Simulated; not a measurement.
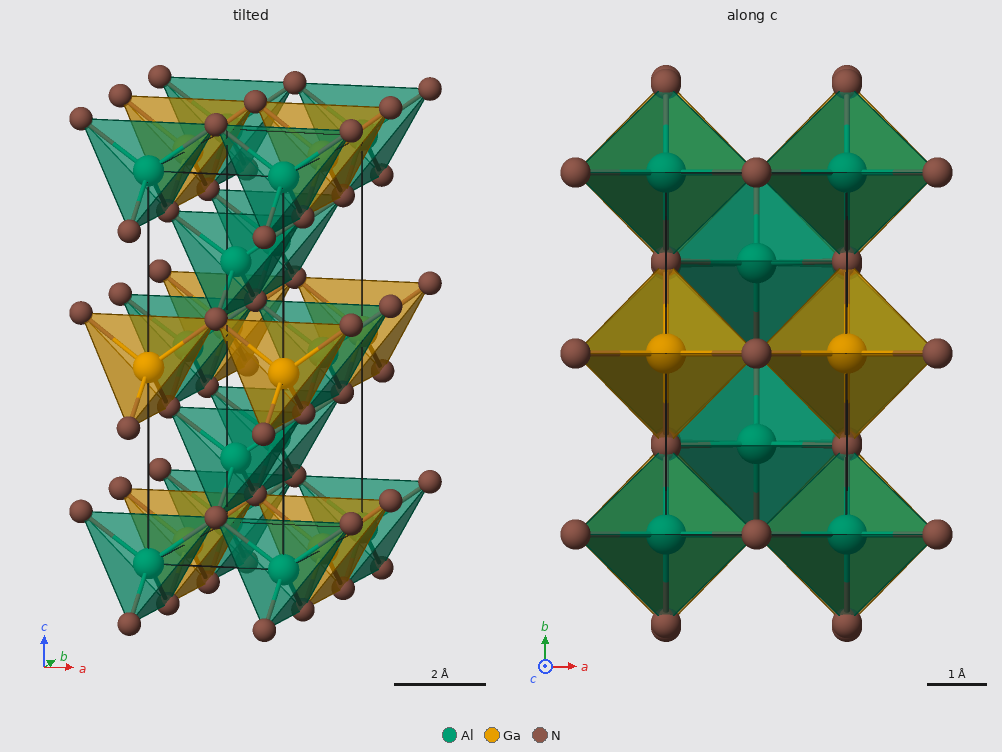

An orthographic polyhedral view of the structure, slightly off an axis and along the c axis. The parallelepiped is the conventional unit cell. A few atoms beyond the faces are included.

Al$_{3}$GaN$_{4}$, space group Amm2 (No. 38), a = 3.114 Å, b = 6.227 Å, c = 8.798 Å, α = 90.00°, β = 90.00°, γ = 90.00°. The structure was taken from a structure type filled with these elements by a generator (whether the compound takes this form wasn't checked). Earlier steps of the study, as a rule a relaxation of our own, may have changed the cell and positions, so they can lie some per cent off the listed ones. The program was used for an electronic-structure calculation on it.

This one geometry was computed with an electronic-structure code (DFT, plane waves, PAW) at five levels of theory: PBE0, PBE, PBE with spin-orbit coupling, r2SCAN and HSE06. It was relaxed beforehand with r2SCAN.

Question: Which level gives the highest pressure at this volume, and what does that say about its equilibrium volume?

Answer: Highest: PBE (5.0 GPa) and PBE with spin-orbit coupling (5.0 GPa), which points to the largest equilibrium volume. Lowest, with the smallest volume: PBE0 (-0.6 GPa) and HSE06 (-0.5 GPa). Levels within 0.5 GPa of each other can't be told apart.

Question: How does the band gap change with the level of theory?

Answer: PBE with spin-orbit coupling: a gap of 3.24 eV, indirect; PBE: a gap of 3.24 eV, indirect; r2SCAN: a gap of 3.79 eV, indirect; HSE06: a gap of 4.40 eV, indirect; PBE0: a gap of 5.13 eV, indirect.

Question: Collect the results in a table.

Answer:
| level | cutoff (eV) | k-mesh of the run's cell | gap (eV) | pressure (GPa) |
| --- | --- | --- | --- | --- |
| PBE0 | 420 | 6×4×4 | 5.13 | -0.6 |
| PBE | 420 | 8×6×6 | 3.24 | 5.0 |
| PBE with spin-orbit coupling | 420 | 8×6×6 | 3.24 | 5.0 |
| r2SCAN | 500 | 8×6×6 | 3.79 | 0.0 |
| HSE06 | 420 | 6×4×4 | 4.40 | -0.5 |

Gaps are taken on the k-mesh or band path of each run.

Run times: 5 timed runs behind this (inputs of 8 atoms) needed 2.4 to 43 s of wall time each (median 11 s), on 4 threads of AMD EPYC 9R45 (Zen 5). Of these: PBE band structure, 2.4 s; r2SCAN single point, 3.4 s; HSE06 single point, 43 s; PBE0 single point, 43 s. Launch command: `dft run input.yaml --threads 4 --pin off --max-ram 6451MiB --backend cpu --events-out ev --progress --plain --runs-dir out`. The times give a sense of scale, and aren't a controlled comparison. The hosts were shared, so the times are rough. The program was a development build.
